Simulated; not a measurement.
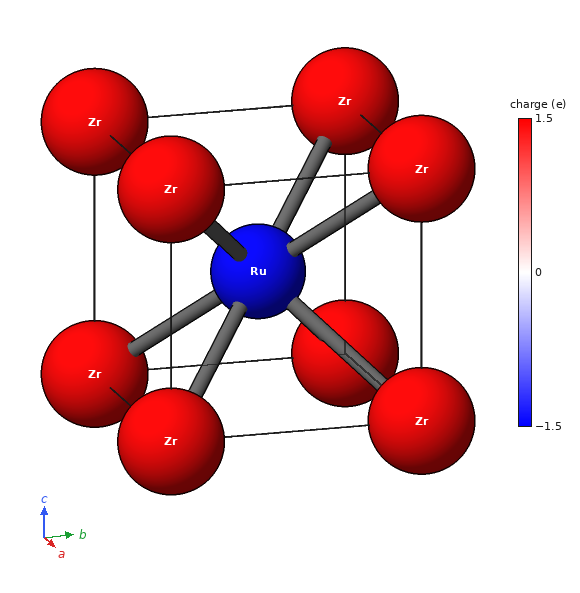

An orthographic ball-and-stick view of the structure, slightly off an axis. Lines trace the edges of the simulation cell. The atoms of this ZrRu cell are coloured by their Bader charge.

Calculation details: DFT PBE, scalar-relativistic, plane waves, PAW; a 420 eV plane-wave basis, k-grid 10×10×10, Gaussian smearing of 0.05 eV, no spin polarisation.

Question: Interpret the colouring.

Answer: Most positive: Zr; most negative: Ru. Charges: about Zr +1.4 e; Ru -1.4 e.

The starting point was a structure type known for this compound. Earlier steps of the study may have refined or changed the cell and positions. A calculation with the program used it as input.

The PBE single point behind this (2 atoms in its input) took 8.4 s of wall time on 2 threads of Arm Neoverse V1, with a peak memory of 0.34 GiB. The host was shared, and the program was a development build.
